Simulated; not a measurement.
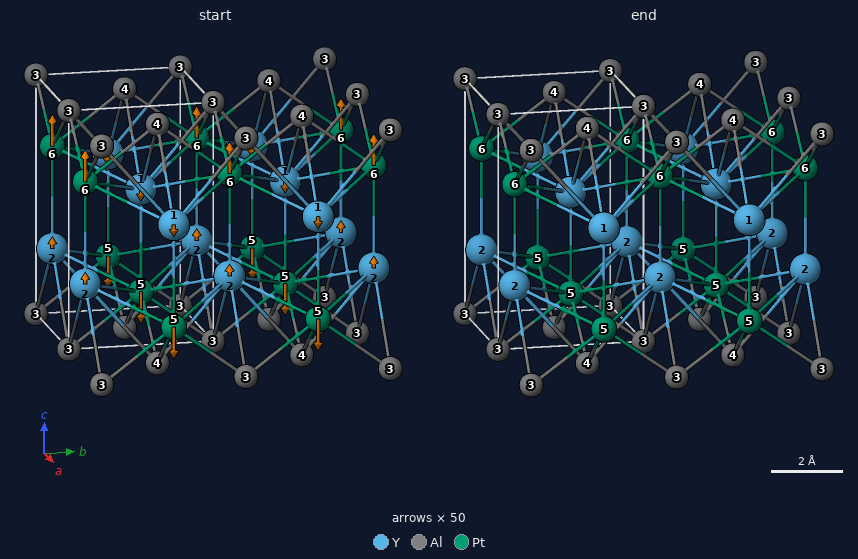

The structure of crystalline YAlPt (built on the RbLiS type) before (left) and after (right) a relaxation, at one scale. The orange arrows give the displacements (the part carried along by the change of the cell is left out), 50 times their true length.

The picture is a ball-and-stick view of the cell of the calculation, repeated 2 × 2 × 1 with one cell outlined, seen slightly off an axis.

Case: RbLiS type (P4/nmm, No. 129).

Method: DFT PBE, scalar-relativistic, plane waves, PAW. Settings: plane-wave cutoff 420 eV; k-point mesh 10 × 10 × 6; occupations gaussian; smearing width 0.1 eV; no spin polarisation; cell and atoms relaxed; force threshold 0.01 eV/Å; at most 80 steps.

Q: Summarise the run.

A: The largest moves relative to the cell, 0.019 Å, are those of Pt5 and Pt6. Pt5 goes along −c. By element the largest moves are Pt 0.019 Å, Y 0.007 Å. Al stays in place. The drawn cell changes at constant volume: a = b 4.186 → 4.218 Å (+0.8 %), c 6.964 → 6.858 Å (−1.5 %). Some distances before and after: Y1–Pt5 2.988 → 2.954 Å, Y1–Pt6 3.081 → 3.107 Å, Al3–Pt5 2.611 → 2.599 Å, Y1–Al3 3.196 → 3.185 Å. The space group stays P4/nmm (No. 129). Over 4 accepted moves (5 points after the start) the energy falls by 8.9 meV per cell of the calculation. Largest force component: 0.097 eV/Å at the start, 0.00054 eV/Å at the end. Pressure: −0.17 GPa at the start and 0.00 GPa at the end. The SCF was repeated once at an unchanged geometry on a basis and grid sized afresh for the cell, which shifted the energy by less than 0.05 meV per cell of the calculation at most.

Timing: the PBE cell relaxation behind this (6 atoms in its input) took 2.5 min of wall time on one thread of Arm Neoverse V1, with a peak memory of 0.58 GiB. The command was `dft run input.yaml --threads 1 --pin off --max-ram 2560MiB --backend cpu --events-out ev --progress --plain --runs-dir out`. The host was shared, so the time is rough. The program was a development build.
